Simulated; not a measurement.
# Single-point calculation of Rh (part 2 of 2)

Continued. System: Rh (slab, 7 atoms in the cell). Method: DFT, PBE, all-electron LAPW, scalar-relativistic, no spin polarisation; 12×9×1 k-mesh, Fermi–Dirac smearing of 0.1 eV.

Geometry of the input (Å; fractional positions):
```
2.7096  0.0000  0.0000
0.0000  3.8319  0.0000
0.0000  0.0000  24.1288
Rh 0.0000  0.0000  0.3316
Rh 0.5000  0.5000  0.3877
Rh 0.0000  0.0000  0.4439
Rh 0.5000  0.5000  0.5000
Rh 0.0000  0.0000  0.5561
Rh 0.5000  0.5000  0.6123
Rh 0.0000  0.0000  0.6684
```

### Output, continued
```
  k-point 2: bands = ["-290.3640", "-290.3640", "-290.3585", "-290.3585", "-290.3464", "-290.3464", "-290.3303", "-290.3303", "-290.3288", "-290.3288", "-290.2973", "-290.2973", "-290.2855", "-290.2791", "-290.2791", "-290.2755", "-290.2753", "-290.2739", "-290.2739", "-290.2568", "-290.2568", "-290.2561", "-290.2477", "-290.2475", "-290.2475", "-289.6230", "-289.6230", "-289.6084", "-289.6084", "-289.5601", "-289.5601", "-289.5066", "-289.5066", "-289.5046", "-289.5046", "-72.2405", "-72.2086", "-72.1313", "-72.1116", "-72.1108", "-71.4665", "-71.4665", "-40.3248", "-40.2982", "-40.2712", "-40.1305", "-40.0321", "-39.9660", "-39.9510", "-39.9447", "-39.9052", "-39.8665", "-39.8303", "-39.8248", "-39.8078", "-39.8051", "-39.7805", "-39.3063", "-39.3053", "-39.2726", "-39.2726", "-39.2646", "-39.2629", "-0.1863", "0.6876", "1.0508", "1.2477", "1.4201", "1.4401", "1.8782", "2.1220", "2.5910", "3.1159", "3.3992", "3.4852", "3.5750", "3.8511", "3.9477", "4.0111", "4.0640", "4.1613", "4.1818", "4.2726", "4.5822", "4.6011", "4.8102", "5.0454", "5.1314", "5.3777", "5.6455", "5.7318", "5.7402", "5.9342", "6.2617", "6.3608", "6.3940", "6.4746", "6.8381", "7.0004", "7.1680", "7.2482", "7.3649", "8.7416", "9.0247", "10.5361", "10.8700", "11.5338", "12.1181", "12.2776", "12.9197", "14.2306", "15.0954", "15.4123", "16.1927"]
  k-point 34: bands = ["-290.3640", "-290.3640", "-290.3585", "-290.3585", "-290.3464", "-290.3464", "-290.3303", "-290.3303", "-290.3288", "-290.3288", "-290.2973", "-290.2973", "-290.2855", "-290.2791", "-290.2791", "-290.2755", "-290.2753", "-290.2739", "-290.2739", "-290.2568", "-290.2568", "-290.2561", "-290.2477", "-290.2475", "-290.2475", "-289.6230", "-289.6230", "-289.6084", "-289.6084", "-289.5601", "-289.5601", "-289.5066", "-289.5066", "-289.5046", "-289.5046", "-72.1839", "-72.1670", "-72.1169", "-72.0834", "-72.0791", "-71.4331", "-71.4331", "-40.3868", "-40.3827", "-40.2941", "-40.2884", "-40.2154", "-40.1559", "-40.0893", "-40.0122", "-40.0055", "-39.9657", "-39.9651", "-39.8894", "-39.8875", "-39.8570", "-39.8090", "-39.5843", "-39.5842", "-39.2861", "-39.2861", "-39.2437", "-39.2416", "0.9997", "1.0559", "1.7573", "1.9289", "1.9336", "2.0243", "2.3610", "2.7170", "2.8067", "2.9972", "3.0836", "3.3185", "3.3920", "3.4466", "3.6641", "3.7194", "3.8137", "3.9218", "4.1669", "4.6029", "4.6735", "4.8816", "5.1353", "5.5135", "5.7219", "5.7435", "6.1924", "6.4595", "6.9871", "6.9922", "7.0583", "7.0670", "7.1222", "7.2618", "7.3018", "8.5014", "8.6681", "10.5868", "10.8672", "12.7901", "13.2716", "14.4497", "14.5339", "14.5482", "14.9957", "15.0049", "15.2013", "15.2110", "15.5991", "15.8703", "16.0951"]
--- Löwdin populations: 7 sites ---
  site symbol       q [e]
     0     Rh     44.9405
     1     Rh     44.9008
     2     Rh     44.8920
     3     Rh     44.9132
     4     Rh     44.8920
     5     Rh     44.9008
     6     Rh     44.9405
  spilling = 0.001968 (of n_electrons = 315.000000)
```

### File dos.tsv
```
# E-E_F[eV]	g_bin_mean(E)[states/eV]	N(E)
# format = dft-dos/2
# fermi_ev = 6.541799
# fermi_mp_grid = 12 9 1
# fermi_mp_shift = 0 0 0
# tetrahedron_fermi_ev = 6.538834
# g_bin_mean(E): the states in a bin one row spacing wide, centred on E, divided by that spacing. States that the method places at a single energy (under output.dos.method: tetrahedron, those of a tetrahedron whose four corners have one energy) are counted whole in the row whose bin holds that energy (on the edge of two bins, in the lower row). The sum of g_bin_mean over a run of rows, times the row spacing, is the number of states from half a spacing under the first of them to half a spacing over the last (a plain sum, not the trapezoid rule).
-14.000000	0.000000e0	1.260000e2
-13.800000	0.000000e0	1.260000e2
-13.600000	0.000000e0	1.260000e2
-13.400000	0.000000e0	1.260000e2
-13.200000	0.000000e0	1.260000e2
-13.000000	0.000000e0	1.260000e2
-12.800000	0.000000e0	1.260000e2
-12.600000	0.000000e0	1.260000e2
-12.400000	0.000000e0	1.260000e2
-12.200000	0.000000e0	1.260000e2
-12.000000	0.000000e0	1.260000e2
-11.800000	0.000000e0	1.260000e2
-11.600000	0.000000e0	1.260000e2
-11.400000	0.000000e0	1.260000e2
-11.200000	0.000000e0	1.260000e2
-11.000000	0.000000e0	1.260000e2
-10.800000	0.000000e0	1.260000e2
-10.600000	0.000000e0	1.260000e2
-10.400000	0.000000e0	1.260000e2
-10.200000	0.000000e0	1.260000e2
-10.000000	0.000000e0	1.260000e2
-9.800000	0.000000e0	1.260000e2
-9.600000	0.000000e0	1.260000e2
-9.400000	0.000000e0	1.260000e2
-9.200000	0.000000e0	1.260000e2
-9.000000	0.000000e0	1.260000e2
-8.800000	0.000000e0	1.260000e2
-8.600000	0.000000e0	1.260000e2
-8.400000	0.000000e0	1.260000e2
-8.200000	0.000000e0	1.260000e2
-8.000000	0.000000e0	1.260000e2
-7.800000	0.000000e0	1.260000e2
-7.600000	0.000000e0	1.260000e2
-7.400000	2.233341e-4	1.260000e2
-7.200000	2.797775e-1	1.260157e2
-7.000000	3.628628e-1	1.260945e2
-6.800000	3.969364e-1	1.261664e2
-6.600000	4.203131e-1	1.262507e2
-6.400000	4.342844e-1	1.263346e2
-6.200000	4.752372e-1	1.264250e2
-6.000000	1.089833e0	1.265665e2
-5.800000	1.851217e0	1.268265e2
-5.600000	4.521284e0	1.275056e2
-5.400000	8.811580e0	1.287212e2
-5.200000	8.440109e0	1.305698e2
-5.000000	1.097629e1	1.324224e2
-4.800000	1.078150e1	1.347465e2
-4.600000	1.061291e1	1.369265e2
-4.400000	9.659279e0	1.387299e2
-4.200000	7.560490e0	1.406559e2
-4.000000	8.830392e0	1.421010e2
-3.800000	7.636319e0	1.438591e2
-3.600000	1.072067e1	1.456985e2
-3.400000	1.179629e1	1.480880e2
-3.200000	1.315116e1	1.503397e2
-3.000000	9.254790e0	1.528272e2
-2.800000	1.222159e1	1.547263e2
-2.600000	1.652961e1	1.576318e2
-2.400000	1.536283e1	1.609723e2
-2.200000	1.147324e1	1.637093e2
-2.000000	1.024960e1	1.657986e2
-1.800000	1.096664e1	1.677842e2
-1.600000	1.122272e1	1.700910e2
-1.400000	1.129989e1	1.724337e2
-1.200000	1.318652e1	1.746641e2
-1.000000	1.115514e1	1.772538e2
-0.800000	1.266588e1	1.796235e2
-0.600000	1.016500e1	1.818270e2
-0.400000	1.139926e1	1.839642e2
-0.200000	1.274443e1	1.863549e2
0.000000	1.321988e1	1.890418e2
0.200000	1.267927e1	1.913849e2
0.400000	1.596802e1	1.945835e2
0.600000	1.117633e1	1.973237e2
0.800000	6.246954e0	1.991313e2
1.000000	2.784075e0	1.999066e2
1.200000	2.255065e0	2.003902e2
1.400000	1.982319e0	2.008106e2
1.600000	1.830647e0	2.011894e2
1.800000	1.833049e0	2.015527e2
2.000000	1.813612e0	2.019191e2
2.200000	2.014714e0	2.022903e2
2.400000	2.585595e0	2.027429e2
2.600000	2.514975e0	2.032981e2
2.800000	2.007648e0	2.037298e2
3.000000	2.003279e0	2.041221e2
3.200000	2.093323e0	2.045313e2
3.400000	2.103065e0	2.049515e2
3.600000	2.138331e0	2.053754e2
3.800000	2.163003e0	2.058082e2
4.000000	2.306864e0	2.062461e2
4.200000	3.208984e0	2.067708e2
4.400000	2.624310e0	2.074094e2
4.600000	2.726843e0	2.079066e2
4.800000	2.527035e0	2.084657e2
5.000000	2.112167e0	2.089191e2
5.200000	2.075159e0	2.093315e2
5.400000	2.138790e0	2.097515e2
5.600000	2.750199e0	2.102053e2
5.800000	3.628017e0	2.108709e2
6.000000	3.224758e0	2.115984e2
6.200000	2.816990e0	2.121669e2
6.400000	3.441965e0	2.127875e2
6.600000	3.400508e0	2.134762e2
6.800000	3.513460e0	2.141411e2
7.000000	3.042237e0	2.148390e2
7.200000	2.783325e0	2.154132e2
7.400000	2.566428e0	2.159483e2
7.600000	2.940869e0	2.164925e2
7.800000	3.731174e0	2.171695e2
8.000000	3.654511e0	2.178768e2
```

### File populations.tsv
```
# site	symbol	l	j	q
# orbitals = lowdin
# n_electrons = 315.000000
# spilling = 0.001968
# projection_atom_Rh: 1s2 2s2 2p6 3s2 3p6 3d10 4s2 4p6 4d8 5s1
0	Rh	0_1S	-	1.999999
0	Rh	0_2S	-	1.999940
0	Rh	0_3S	-	1.999018
0	Rh	0_4S	-	1.983802
0	Rh	0_5S	-	0.752115
0	Rh	1_2P	-	6.000000
0	Rh	1_3P	-	5.999965
0	Rh	1_4P	-	5.994502
0	Rh	2_3D	-	9.999996
0	Rh	2_4D	-	8.211182
1	Rh	0_1S	-	1.999998
1	Rh	0_2S	-	1.999900
1	Rh	0_3S	-	1.998369
1	Rh	0_4S	-	1.972858
1	Rh	0_5S	-	0.810686
1	Rh	1_2P	-	6.000000
1	Rh	1_3P	-	5.999972
1	Rh	1_4P	-	5.995904
1	Rh	2_3D	-	9.999993
1	Rh	2_4D	-	8.123163
2	Rh	0_1S	-	1.999998
2	Rh	0_2S	-	1.999893
2	Rh	0_3S	-	1.998254
2	Rh	0_4S	-	1.971032
2	Rh	0_5S	-	0.807013
2	Rh	1_2P	-	6.000000
2	Rh	1_3P	-	5.999972
2	Rh	1_4P	-	5.995968
2	Rh	2_3D	-	9.999993
2	Rh	2_4D	-	8.119912
3	Rh	0_1S	-	1.999998
3	Rh	0_2S	-	1.999893
3	Rh	0_3S	-	1.998248
3	Rh	0_4S	-	1.970996
3	Rh	0_5S	-	0.810076
3	Rh	1_2P	-	6.000000
3	Rh	1_3P	-	5.999971
3	Rh	1_4P	-	5.995847
3	Rh	2_3D	-	9.999993
3	Rh	2_4D	-	8.138224
4	Rh	0_1S	-	1.999998
4	Rh	0_2S	-	1.999893
4	Rh	0_3S	-	1.998254
4	Rh	0_4S	-	1.971032
4	Rh	0_5S	-	0.807013
4	Rh	1_2P	-	6.000000
4	Rh	1_3P	-	5.999972
4	Rh	1_4P	-	5.995968
4	Rh	2_3D	-	9.999993
4	Rh	2_4D	-	8.119912
5	Rh	0_1S	-	1.999998
5	Rh	0_2S	-	1.999900
5	Rh	0_3S	-	1.998369
5	Rh	0_4S	-	1.972858
5	Rh	0_5S	-	0.810686
5	Rh	1_2P	-	6.000000
5	Rh	1_3P	-	5.999972
5	Rh	1_4P	-	5.995904
5	Rh	2_3D	-	9.999993
5	Rh	2_4D	-	8.123163
6	Rh	0_1S	-	1.999999
6	Rh	0_2S	-	1.999940
6	Rh	0_3S	-	1.999018
6	Rh	0_4S	-	1.983802
6	Rh	0_5S	-	0.752115
6	Rh	1_2P	-	6.000000
6	Rh	1_3P	-	5.999965
6	Rh	1_4P	-	5.994502
6	Rh	2_3D	-	9.999996
6	Rh	2_4D	-	8.211182
```

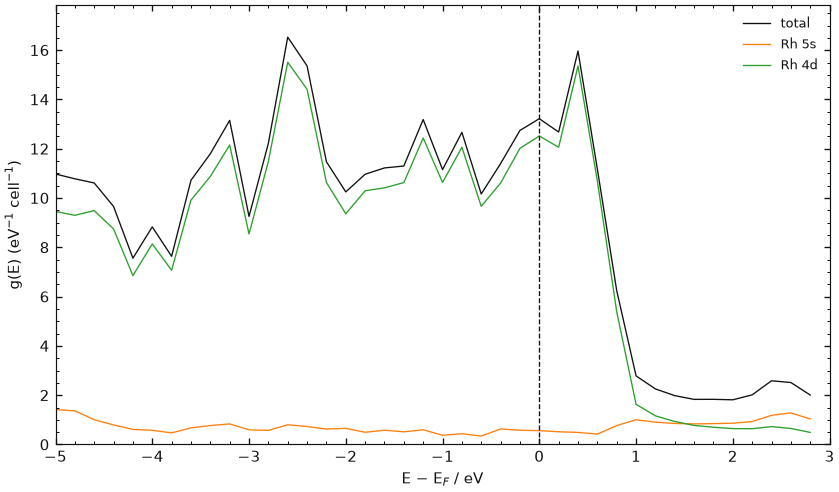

*Density of states (projected on atomic shells), with energies from the Fermi level.*

There are states at the Fermi level: a metal at this level of theory.

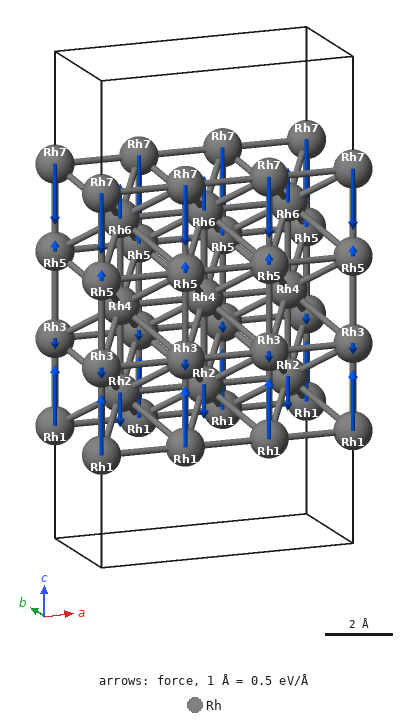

*Forces on the atoms as blue arrows (ball-and-stick view of the 3 × 1 repeat of the cell, with the vacuum cut short, seen slightly off an axis; atoms are numbered from 1 in the order of the input).*

The largest act on Rh1, Rh7 (0.95 eV/Å); Rh2, Rh6 (0.54 eV/Å). The geometry is not a stationary point of this energy.

### Results in brief

```tsv
quantity	value
outcome	converged
electrons in bands	189
free energy	−911307.9940 eV
Fermi energy	6.542 eV
electronic character	metal
largest force (length of the vector)	0.948 eV/Å
wall time	2.5 min (CPU time 7.3 min)
peak memory	1.9 GiB
```

Hardware: 3 threads of Intel Xeon Platinum 8375C (Ice Lake). The host was shared, and the program was a development build.
